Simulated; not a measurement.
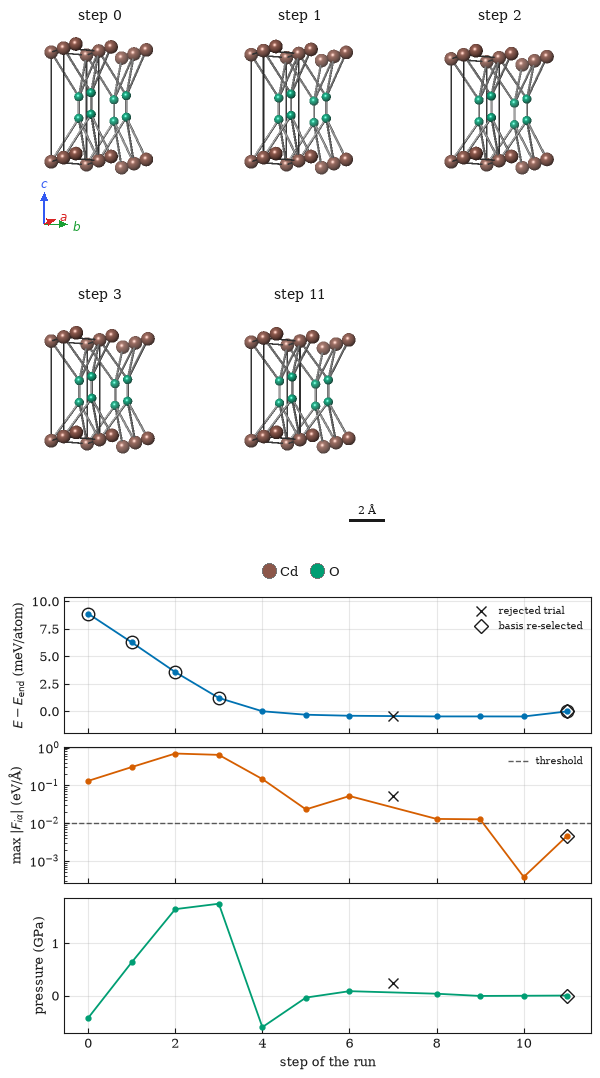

Frames of a relaxation of crystalline CdO₂ (built on the MoS2-187 type type), marked on the history of the run. Style: ball-and-stick. Shown: the cell of the calculation, repeated 2 × 2 × 1 with one cell outlined, from a free direction.

Theory: DFT, r2SCAN+rVV10, plane waves, PAW.

Input
```yaml
crystal:
  lattice:
    - [2.8214824262, 0.0, 0.0]
    - [-1.4107412131, 2.4434754574, 0.0]
    - [0.0, 0.0, 6.2872811709]
  atoms:
    - { symbol: Cd, position: [0.0, 0.0, 0.0] }
    - { symbol: O, position: [0.3333333333, 0.6666666667, 0.4016913582] }
    - { symbol: O, position: [0.3333333333, 0.6666666667, 0.5983086418] }
kpoints:
  mp_grid: { grid: [12, 12, 4] }
hamiltonian:
  xc: r2scan
  dispersion: rvv10
scf:
  occupations: { method: fermi_dirac, width: 0.03 }
relax:
  f_tol: 0.01
  cell: {}
  max_steps: 120
```

Run as
```bash
dft run input.yaml --threads 2 --pin off --max-ram 20275MiB --backend cpu --events-out ev --progress --plain --runs-dir out
```

**Describe the path.**

Over 9 accepted moves (11 points after the start) the energy falls by 8.9 meV per atom. The largest force component goes from 0.13 to 0.0046 eV/Å. Pressure: −0.42 GPa at the start and 0.00 GPa at the end. The line search rejected the trial step at point 7 of the run, counted from 0. The SCF was repeated once at an unchanged geometry on a basis and grid sized afresh for the cell, which shifted the energy by 0.5 meV per atom at most. The largest moves relative to the cell, 0.076 Å, are those of O2 and O3. O2 goes along −c. Cd stays in place. The volume changes by −5.4 %, with a = b 2.821 → 2.894 Å (+2.6 %), c 6.287 → 5.653 Å (−10.1 %). Some distances before and after: Cd1–O2 3.005 → 2.758 Å, Cd1–Cd1 2.821 → 2.894 Å, O2–O3 1.236 → 1.263 Å. The space group stays P-6m2 (No. 187). Energy changes below include the shifts from bases selected anew. From step 0 to 1: volume −2.5 %, energy −2.6 meV per atom. From step 1 to 2: O atoms move most (0.03 Å), volume −2.4 %, energy −2.7 meV per atom. From step 2 to 3: O atoms move most (0.02 Å), volume −1.1 %, energy −2.4 meV per atom. From step 3 to 11: O atoms move most (0.02 Å), volume +0.5 %, energy −1.2 meV per atom.

Run time: the r2SCAN+rVV10 relaxation behind this (3 atoms in its input) took 49 s of wall time on 2 threads of AMD EPYC 7R13 (Zen 3), with a peak memory of 0.75 GiB. The host was shared, and the program was a development build.
